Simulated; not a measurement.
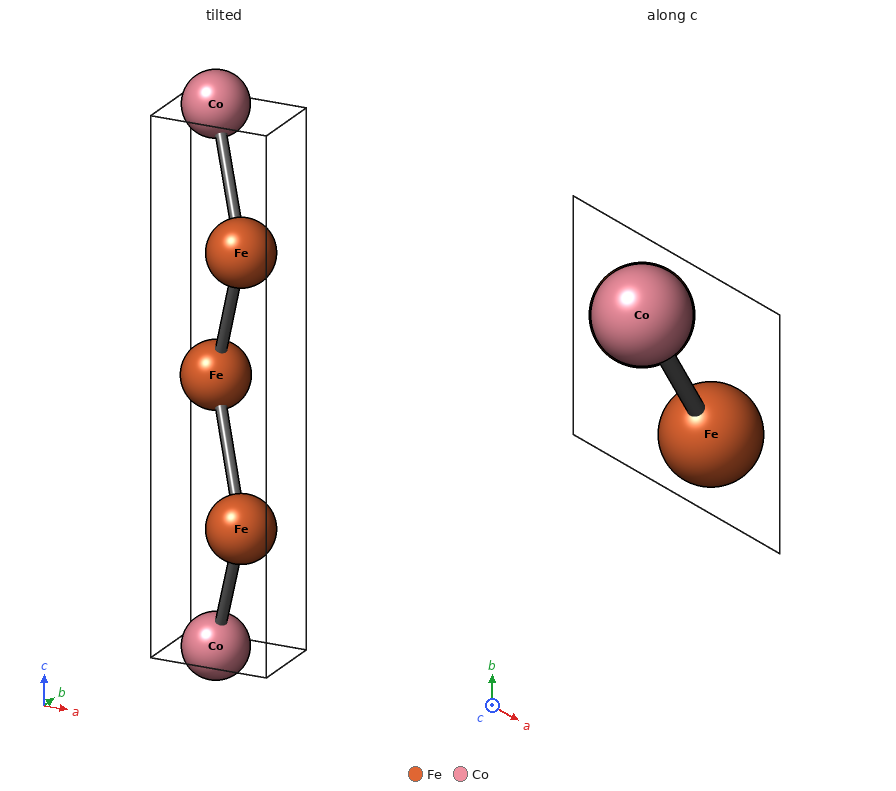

This ball-and-stick model is shown slightly off an axis and along the c axis. Atoms at the boundary of the conventional unit cell (the box) are drawn once for each face, edge or corner they touch. Cell: a = 2.51 Å, b = 2.51 Å, c = 8.56 Å, α = 90.00°, β = 90.00°, γ = 120.00°.

The structure comes from a structure type filled with these elements by a generator (whether the compound takes this form wasn't checked). Earlier steps of the study, as a rule a relaxation of our own, may have changed the cell and positions, so they can lie some per cent off the listed ones. It was run through an electronic-structure code as a DFT input.

**What is this?**

The compound is Fe3Co. Space group P-6m2 (No. 187), lattice primitive hexagonal. Atoms per cell: 4 (3 Fe, 1 Co). Co is coordinated by six Fe and six Co in an anticuboctahedral arrangement (about 2.6 Å to Fe, 2.5 Å to Co). Fe takes two kinds of site: 1d with twelve Fe in an anticuboctahedral arrangement at about 2.5 to 2.6 Å; 2i with nine Fe and three Co in an anticuboctahedral arrangement (about 2.5 to 2.6 Å to Fe, 2.6 Å to Co). The bonds build a three-dimensional framework.

The calculation used an electronic-structure code, DFT PBE, scalar-relativistic, plane waves, PAW, with 420 eV cutoff, k-grid 24×24×6, Gaussian smearing of 0.1 eV, collinear spins.

**Which atoms carry magnetic moments in this run, and how do they order?**

The state reached is ferromagnetic. Sizes: Fe 2.5 to 2.6 μB and Co 1.7 μB; net moment 9.2 μB in the run's cell of 4 atoms.

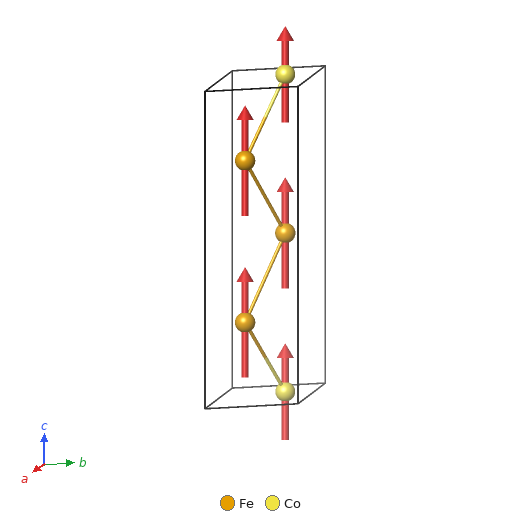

Site moments above 0.25 μB as arrows, small induced ones on non-metal atoms left out (red along the largest or up, blue against, purple across). The run's cell of 4 atoms is drawn.

**What is the electronic character?**

No gap: in this calculation bands cross the Fermi level.

**How are the electrons shared out in a Bader analysis?**

Fe 0.00 to +0.05 e; Co -0.09 e.

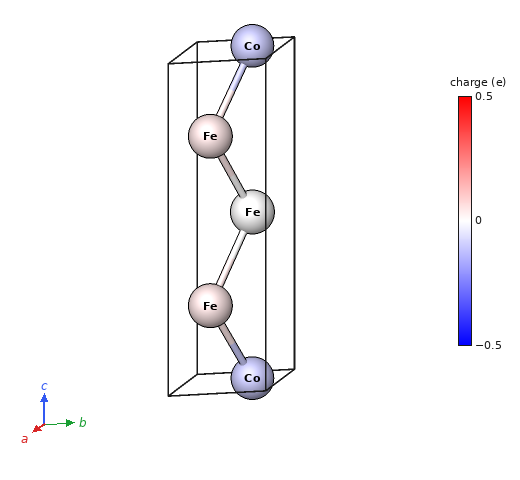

The atoms coloured by those charges. The run's cell of 4 atoms is drawn.

**Is the structure relaxed at this level of theory?**

Yes. All forces vanish to within 0.01 eV/Å. The pressure is 0.0 GPa, close to zero.

Time and hardware: the run behind this (4 atoms in its input, 2 SCF iterations) needed 1.9 min of wall time on 4 threads of Intel Xeon at 2.5 GHz (Skylake/Cascade Lake), with a peak memory of 0.99 GiB. Command: `dft run input.yaml --threads 4 --pin off --max-ram 8192MiB --backend cpu --events-out ev --progress --plain --runs-dir out`. The host was shared, and the program was a development build.
